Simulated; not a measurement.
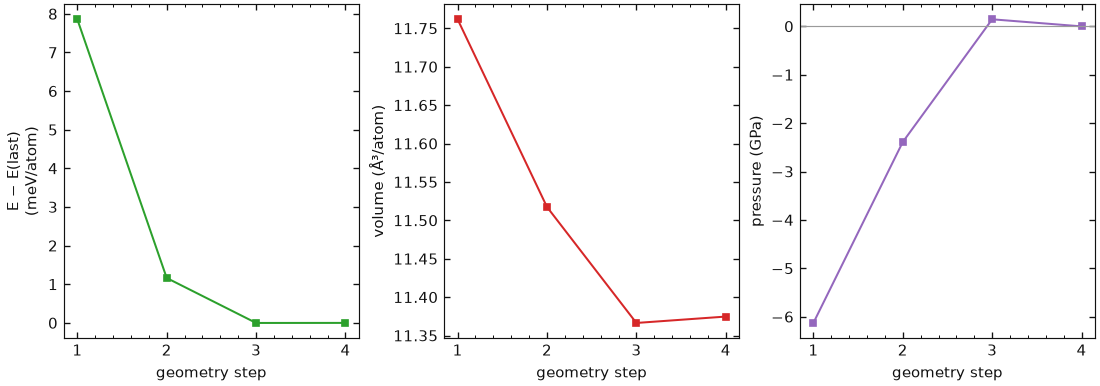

History of a geometry optimisation. GaN (F-43m, 2 atoms in the cell); DFT, r2SCAN, plane waves, PAW; cutoff 500 eV, 8×8×8 k-mesh, Fermi–Dirac smearing of 0.02 eV. Atoms and cell relax. A closing SCF on a freshly chosen basis isn't drawn.

The optimisation met its thresholds at geometry 4, counting the start as the first. The energy fell by about 7.9 meV/atom from the first step to the last. All forces vanish by symmetry, so only the cell moves. The volume shrinks from 11.76 to 11.37 Å³ per atom (−3.3 %), as the pressure goes from −6.1 GPa to about 0 GPa.

Cost: the r2SCAN relaxation behind this (2 atoms in its input) took 3.9 s of wall time on 4 threads of Arm Neoverse V1, with a peak memory of 0.37 GiB. The host was shared, and the program was a development build.
